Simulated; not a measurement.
**Two runs on CaSe**

System: CaSe (4 atoms in the cell).
Method of run 1: DFT, LDA, all-electron LAPW, no spin polarisation.

Text and figures count atoms from 1; the logs count them from 0 in places.

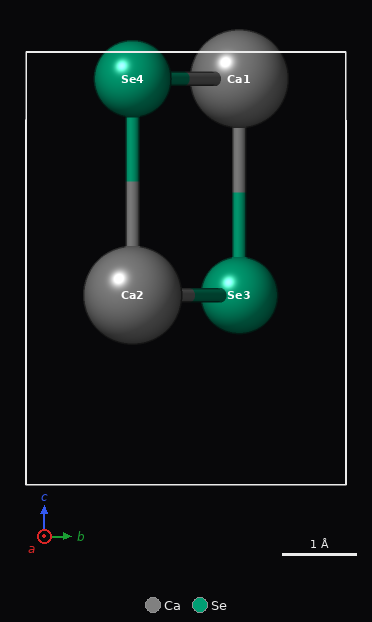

Figure 1. The structure (ball-and-stick view of the cell of the calculation, along the a axis; atoms are numbered from 1 in the order of the input). Near neighbours in the crystal (not all of them lie inside the picture): Ca has 5 Se at 2.90 to 2.95 Å; Se has 5 Ca at 2.90 to 2.95 Å.

### Input file, run 1
```yaml
crystal:
  lattice:
    - [5.029752977, 0.0, 0.0]
    - [-2.5148764886, 4.3558938529, 0.0]
    - [0.0, 0.0, 5.8928614638]
  atoms:
    - { symbol: Ca, position: [0.3333333333, 0.6666666667, -0.0618874245] }
    - { symbol: Ca, position: [0.6666666667, 0.3333333333, 0.4381125755] }
    - { symbol: Se, position: [0.3333333333, 0.6666666667, 0.4378874245] }
    - { symbol: Se, position: [0.6666666667, 0.3333333333, 0.9378874245] }
kpoints:
  mp_grid: { grid: [9, 9, 5] }
  band_path:
    path:
      - [0.0, 0.0, 0.0]
      - [0.5, 0.0, 0.0]
      - [0.3333333333, 0.3333333333, 0.0]
      - [0.0, 0.0, 0.0]
      - [0.0, 0.0, 0.5]
      - [0.5, 0.0, 0.5]
      - [0.3333333333, 0.3333333333, 0.5]
      - [0.0, 0.0, 0.5]
      - [0.5, 0.0, 0.5]
    npoints: 8
scf:
  occupations: { method: fermi_dirac, width: 0.05 }
hamiltonian:
  xc: lda
  pseudopotentials: { kind: all_electron, lapw: { basis_error: 0.001 } }
output:
  forces: true
  stress: true
  eigenvalues: true
  populations: true
```

Launched with:
```bash
dft run input.yaml --threads 1 --pin off --max-ram 3072MiB --backend cpu --events-out ev --progress --plain --runs-dir out
```

Hardware: 1 thread of an x86-64 CPU, shared host.

### Output, shortened to warnings, some set-up lines, iterations and results (run 1)
```
Basis set: ecut = 178.26644417544685 eV, 709 PW (Γ), exchange–correlation at level 2
Symmetry: 12 space group operations
k-points: 36 of 405 (time reversal used)
Initial density: superposition of atomic densities (chi_scale 0.1, normalization cell, long waves kept (reshape's long-wave potential 0.00 eV rms))
[...]
SCF iter   1: F=—  HF=-169028.930030 eV  |F-HF|=—  |Δ(HF+E_count)|=         —  Δρ=2.41e-2  dr2=1.96e0  ethr=2.89e-3  ⟨swp⟩=2.0  Hψ=9714  notcnv=0
SCF iter   2: F=—  HF=-169028.324350 eV  |F-HF|=—  |Δ(HF+E_count)|=   6.06e-1  Δρ=1.17e-2  dr2=5.17e-1  ethr=2.89e-3  ⟨swp⟩=2.2  Hψ=4867  notcnv=0  defer=1
SCF iter   3: F=—  HF=-169028.225200 eV  |F-HF|=—  |Δ(HF+E_count)|=   9.91e-2  Δρ=5.52e-3  dr2=1.28e-1  ethr=7.60e-4  ⟨swp⟩=2.3  Hψ=4660  notcnv=0
SCF iter   4: F=—  HF=-169028.207303 eV  |F-HF|=—  |Δ(HF+E_count)|=   1.79e-2  Δρ=1.36e-3  dr2=5.09e-3  ethr=7.54e-6  ⟨swp⟩=2.0  Hψ=7855  notcnv=0
SCF iter   5: F=—  HF=-169028.201104 eV  |F-HF|=—  |Δ(HF+E_count)|=   6.20e-3  Δρ=6.19e-4  dr2=9.06e-4  ethr=7.49e-6  ⟨swp⟩=2.2  Hψ=4617  notcnv=0
SCF iter   6: F=—  HF=-169028.201608 eV  |F-HF|=—  |Δ(HF+E_count)|=   5.03e-4  Δρ=1.84e-4  dr2=9.67e-5  ethr=1.33e-6  ⟨swp⟩=2.9  Hψ=4648  notcnv=0
SCF iter   7: F=—  HF=-169028.201704 eV  |F-HF|=—  |Δ(HF+E_count)|=   9.62e-5  Δρ=4.95e-5  dr2=7.36e-6  ethr=1.42e-7  ⟨swp⟩=3.0  Hψ=4719  notcnv=0
SCF iter   8: F=—  HF=-169028.201699 eV  |F-HF|=—  |Δ(HF+E_count)|=   4.76e-6  Δρ=1.02e-5  dr2=1.17e-7  ethr=1.08e-8  ⟨swp⟩=3.0  Hψ=4823  notcnv=0
SCF iter   9: F=-169028.201699 eV  HF=-169028.201699 eV  |F-HF|=6.00e-9  |Δ(HF+E_count)|=   1.46e-7  Δρ=2.15e-6  dr2=9.04e-9  ethr=1.72e-10  ⟨swp⟩=3.0  Hψ=4741  notcnv=0
SCF 1 converged in 9 iterations: F = -169028.201699 eV  dr2 = 9.04e-9
NSCF: frozen V_eff on 65 k-points
SCF converged after 9 iterations
Free energy (F): -169028.201699 eV
Harris-Foulkes:  -169028.201699 eV  (|F-HF|=6.00e-9)
Internal energy: -169028.201699 eV  (E = F + TS)
E sigma→0 (E₀):  -169028.201699 eV
Fermi energy:    6.087180 eV
--- Per-component energies (eV) ---
  E_band       = -3616.273142
  E_kinetic    = 172367.432862
  E_xc         = -6497.213484
  E_electrostatic = -334898.421078  (all electrons and nuclei)
  E_smearing   = -0.000000  (= −TS)
  E_closure    = 0.000000  (closes the sum)
  E_atoms      = -169007.815345  (free atoms, spherical and without spin; not in F)
  Σ components = -169028.201699   (vs F -169028.201699, Δ=0.00e0)
  Basis errors (estimates in eV, not in F): energy 4.4e-4 per atom: plane waves 3.9e-4 (2.3e-4 summed), levels above the bands 3.1e-36, relativity 2.0e-9, radial functions 4.2e-5, core shells 1.1e-6; eigenvalues (radial functions only) 1.2e-6; not estimated: angular momenta, meshes, grids; target …
--- Forces (eV/Å), atoms counted from 1 ---
  atom   1  Ca    -0.00000000    -0.00000000    -0.00348309
  atom   2  Ca     0.00000000     0.00000000    -0.00348309
  atom   3  Se    -0.00000000    -0.00000000     0.00348316
  atom   4  Se     0.00000000     0.00000000     0.00348316
  max |Σ_I F_I| component: 1.38e-7 eV/Å
--- Stress (GPa, compression-positive) ---
       -2.828103      -0.000000       0.000000
       -0.000000      -2.828103      -0.000000
        0.000000      -0.000000      -3.494209
  P = ⅓ Tr σ = -3.0501 GPa (-30.501 kbar)
--- Löwdin populations: 4 sites ---
  site symbol       q [e]
     0     Ca     18.4444
     1     Ca     18.4444
     2     Se     35.2835
     3     Se     35.2835
  spilling = 0.005041 (of n_electrons = 108.000000)
```

For run 2 the input was changed thus:
```diff
-  xc: lda
+  xc: pbe
+  dos: { projected: true, de: 0.2, e_range: [-14, 8] }
```

Predict how the results change.

The total energies belong to different methods, so their difference says nothing on which is more stable or more accurate. The gap on the mesh goes from 2.27 to 2.48 eV. The pressure goes from −3.05 to 0.01 GPa. The functional changes from LDA to PBE. Along LDA, PBEsol, PBE and RPBE the binding weakens and the preferred volume grows, so the same cell is under more pressure with the later ones. The number of SCF iterations is the same.

### Output, shortened to warnings, some set-up lines, iterations and results (run 2)
```
Basis set: ecut = 179.10067484317224 eV, 709 PW (Γ), exchange–correlation at level 2
Symmetry: 12 space group operations
k-points: 36 of 405 (time reversal used)
Initial density: superposition of atomic densities (chi_scale 0.1, normalization cell, long waves kept (reshape's long-wave potential 0.00 eV rms))
[...]
SCF iter   1: F=—  HF=-169288.524540 eV  |F-HF|=—  |Δ(HF+E_count)|=         —  Δρ=2.44e-2  dr2=2.04e0  ethr=3.00e-3  ⟨swp⟩=2.0  Hψ=9693  notcnv=0
SCF iter   2: F=—  HF=-169287.958618 eV  |F-HF|=—  |Δ(HF+E_count)|=   5.66e-1  Δρ=1.23e-2  dr2=5.71e-1  ethr=3.00e-3  ⟨swp⟩=2.2  Hψ=4867  notcnv=0  defer=1
SCF iter   3: F=—  HF=-169287.912971 eV  |F-HF|=—  |Δ(HF+E_count)|=   4.56e-2  Δρ=5.64e-3  dr2=1.34e-1  ethr=8.40e-4  ⟨swp⟩=2.3  Hψ=4662  notcnv=0
SCF iter   4: F=—  HF=-169287.929285 eV  |F-HF|=—  |Δ(HF+E_count)|=         —  Δρ=1.44e-3  dr2=5.94e-3  ethr=8.80e-6  ⟨swp⟩=2.0  Hψ=7884  notcnv=0
SCF iter   5: F=—  HF=-169287.926197 eV  |F-HF|=—  |Δ(HF+E_count)|=   3.09e-3  Δρ=6.79e-4  dr2=1.18e-3  ethr=8.73e-6  ⟨swp⟩=3.0  Hψ=4921  notcnv=0
SCF iter   6: F=—  HF=-169287.928574 eV  |F-HF|=—  |Δ(HF+E_count)|=   2.38e-3  Δρ=2.18e-4  dr2=1.38e-4  ethr=1.73e-6  ⟨swp⟩=3.0  Hψ=4935  notcnv=0
SCF iter   7: F=—  HF=-169287.929056 eV  |F-HF|=—  |Δ(HF+E_count)|=   4.82e-4  Δρ=5.94e-5  dr2=1.06e-5  ethr=2.03e-7  ⟨swp⟩=3.0  Hψ=4884  notcnv=0
SCF iter   8: F=—  HF=-169287.929088 eV  |F-HF|=—  |Δ(HF+E_count)|=   3.24e-5  Δρ=1.48e-5  dr2=2.39e-7  ethr=1.56e-8  ⟨swp⟩=3.0  Hψ=4897  notcnv=0
SCF iter   9: F=-169287.929091 eV  HF=-169287.929091 eV  |F-HF|=9.88e-8  |Δ(HF+E_count)|=   2.29e-6  Δρ=3.54e-6  dr2=2.18e-8  ethr=3.51e-10  ⟨swp⟩=3.2  Hψ=4913  notcnv=0
SCF 1 converged in 9 iterations: F = -169287.929091 eV  dr2 = 2.18e-8
NSCF: frozen V_eff on 65 k-points
SCF converged after 9 iterations
Free energy (F): -169287.929091 eV
Harris-Foulkes:  -169287.929091 eV  (|F-HF|=9.88e-8)
Internal energy: -169287.929091 eV  (E = F + TS)
E sigma→0 (E₀):  -169287.929091 eV
Fermi energy:    6.455139 eV
--- Per-component energies (eV) ---
  E_band       = -3604.914814
  E_kinetic    = 172709.914419
  E_xc         = -6763.129161
  E_electrostatic = -335234.714349  (all electrons and nuclei)
  E_smearing   = -0.000000  (= −TS)
  E_closure    = 0.000000  (closes the sum)
  E_atoms      = -169269.465189  (free atoms, spherical and without spin; not in F)
  Σ components = -169287.929091   (vs F -169287.929091, Δ=0.00e0)
  Basis errors (estimates in eV, not in F): energy 4.5e-4 per atom: plane waves 4.1e-4 (2.4e-4 summed), levels above the bands 9.7e-37, relativity 4.0e-8, radial functions 4.3e-5, core shells 1.1e-6; eigenvalues (radial functions only) 1.2e-6; not estimated: angular momenta, meshes, grids; target …
--- Forces (eV/Å), atoms counted from 1 ---
  atom   1  Ca    -0.00000000    -0.00000000    -0.00404128
  atom   2  Ca     0.00000000     0.00000000    -0.00404128
  atom   3  Se    -0.00000000    -0.00000000     0.00404127
  atom   4  Se     0.00000000     0.00000000     0.00404127
  max |Σ_I F_I| component: 1.10e-8 eV/Å
--- Stress (GPa, compression-positive) ---
        0.001298       0.000000       0.000000
       -0.000000       0.001298       0.000000
        0.000000       0.000000       0.029870
  P = ⅓ Tr σ = 0.0108 GPa (0.108 kbar)
--- Löwdin populations: 4 sites ---
  site symbol       q [e]
     0     Ca     18.4331
     1     Ca     18.4331
     2     Se     35.3077
     3     Se     35.3077
  spilling = 0.004800 (of n_electrons = 108.000000)
```

### The two runs side by side

```tsv
quantity	run 1	run 2
outcome	converged	converged
free energy per atom (eV)	−42257.0504	−42321.9823
gap on the mesh (eV)	2.27	2.48
pressure (GPa)	−3.05	0.01
largest force (eV/Å)	0.003	0.004
SCF iterations	9	9
irreducible k-points	36	36
plane waves at Γ	709	709
wall time (shared host)	33 s	33 s
```
